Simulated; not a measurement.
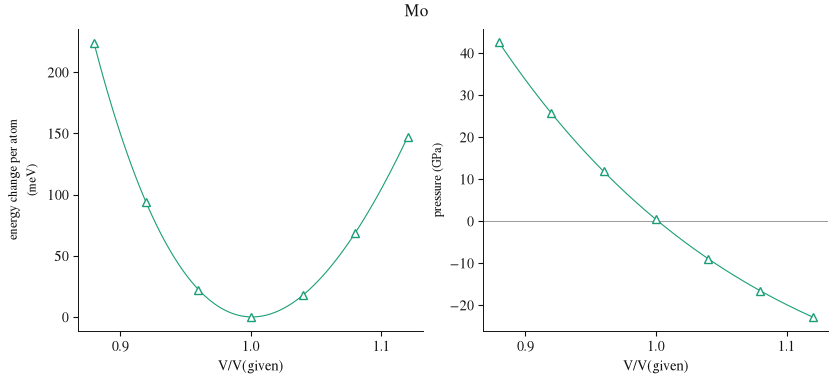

The plot gives the computed energy change per atom and pressure against V/V(given) for Mo, space group Fm-3m (No. 225).

Cell as given: a = 2.801 Å, b = 2.801 Å, c = 2.801 Å, α = 60.00°, β = 60.00°, γ = 60.00°; 1 atom.

Computed with an electronic-structure code: plane-wave DFT, scalar-relativistic PAW made under PBE with cores redone for the functional, no dispersion; the given relaxed cell is scaled uniformly, energy at zero smearing counts from the unscaled cell, pressure at the given Fermi-Dirac smearing is positive in compression. Level: PBEsol, no spin polarisation.

| setting | value |
| --- | --- |
| wave cutoff | 420 eV |
| smearing width | 0.1 eV |
| k mesh | 15×15×15 |

V(given) is 15.54 Å³/atom.

Tabulate the plotted points.

```csv
V/V(given),energy change per atom (meV),pressure (GPa)
0.88,224,42.53
0.92,94,25.71
0.96,22,11.84
1.00,0,0.42
1.04,18,-8.95
1.08,69,-16.61
1.12,147,-22.84
```

Run times: 7 timed runs behind this (PBEsol equation of state) took 0.57 to 0.81 s of wall time each (median 0.61 s), on 2 threads (processor not recorded). The program was a development build.
